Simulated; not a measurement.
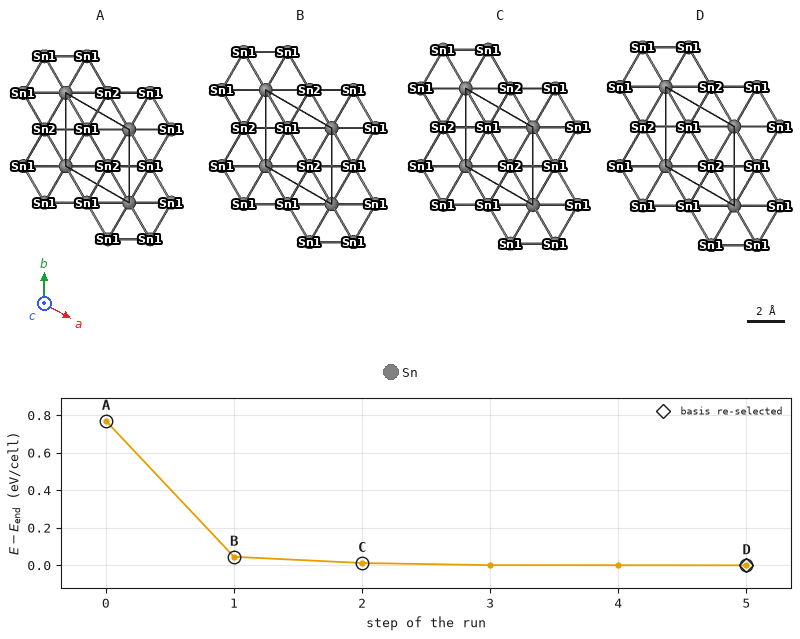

Frames of a relaxation of crystalline Sn (a generated structure, set up in R-3m), marked on the history of the run. The picture is a ball-and-stick view of the conventional cell (3 times the calculation's cell), seen along the c axis. Lengths and directions refer to the drawn axes.

The start is a swapped structure.

Level of theory: DFT, PAW plane waves, r2SCAN. Settings: plane-wave cutoff 500 eV; k-point mesh 9 × 9 × 9; occupations fermi dirac; smearing width 0.1 eV; no spin polarisation; cell and atoms relaxed; at most 40 steps.

What happens along the run?

Over 4 accepted moves (5 points after the start) the energy falls by 0.770 eV per cell of the calculation. Largest force component: 2.4 eV/Å at the start, 0.0032 eV/Å at the end. The pressure goes from 14.17 to 0.01 GPa. The SCF was repeated once at an unchanged geometry on a basis and grid sized afresh for the cell, which shifted the energy by 0.7 meV per cell of the calculation at most. The largest moves relative to the cell, 0.24 Å, are those of Sn1 and Sn2. Sn1 goes along +c. The drawn cell changes as follows: a = b 3.996 → 4.319 Å (+8.1 %), c 11.114 → 10.591 Å (−4.7 %); the volume changes by +11.4 %. Near-neighbour distances that change, for instance: Sn1–Sn2 2.674 → 3.055 Å, Sn1–Sn2 (another image) 3.294 → 3.056 Å. Bond angles that change, for instance: Sn2–Sn1–Sn2 74.7° → 89.9°, Sn2–Sn1–Sn2 164.8° → 180.0°, Sn2–Sn1–Sn2 96.7° → 90.0°. The space group (tolerance 0.01 Å) goes from R-3m (No. 166) to Pm-3m (No. 221). Cost: 45 s on 2 threads of Arm Neoverse V2 (shared host), peak memory 0.54 GiB. Energy changes below include the shifts from bases selected anew. From step 0 to 1: Sn atoms move most (0.20 Å), volume +9.2 %, energy −0.725 eV per cell of the calculation. From step 1 to 2: Sn atoms move most (0.02 Å), volume +1.3 %, energy −33.3 meV per cell of the calculation. From step 2 to 5: Sn atoms move most (0.03 Å), volume +0.7 %, energy −12.3 meV per cell of the calculation.

```json
{"step": "0", "E − E(0), meV/atom": "0.00", "largest force component, eV/Å": "2.3711", "pressure, GPa": "14.17", "volume, Å³/atom": "25.613", "note": ""}
{"step": "1", "E − E(0), meV/atom": "-362.43", "largest force component, eV/Å": "0.3875", "pressure, GPa": "1.31", "volume, Å³/atom": "27.972", "note": ""}
{"step": "2", "E − E(0), meV/atom": "-379.06", "largest force component, eV/Å": "0.1926", "pressure, GPa": "0.40", "volume, Å³/atom": "28.335", "note": ""}
{"step": "3", "E − E(0), meV/atom": "-384.68", "largest force component, eV/Å": "0.0437", "pressure, GPa": "0.02", "volume, Å³/atom": "28.515", "note": ""}
{"step": "4", "E − E(0), meV/atom": "-384.89", "largest force component, eV/Å": "0.0032", "pressure, GPa": "0.00", "volume, Å³/atom": "28.523", "note": ""}
{"step": "5", "E − E(0), meV/atom": "-385.24", "largest force component, eV/Å": "0.0032", "pressure, GPa": "0.01", "volume, Å³/atom": "28.523", "note": "same geometry, new basis"}
```
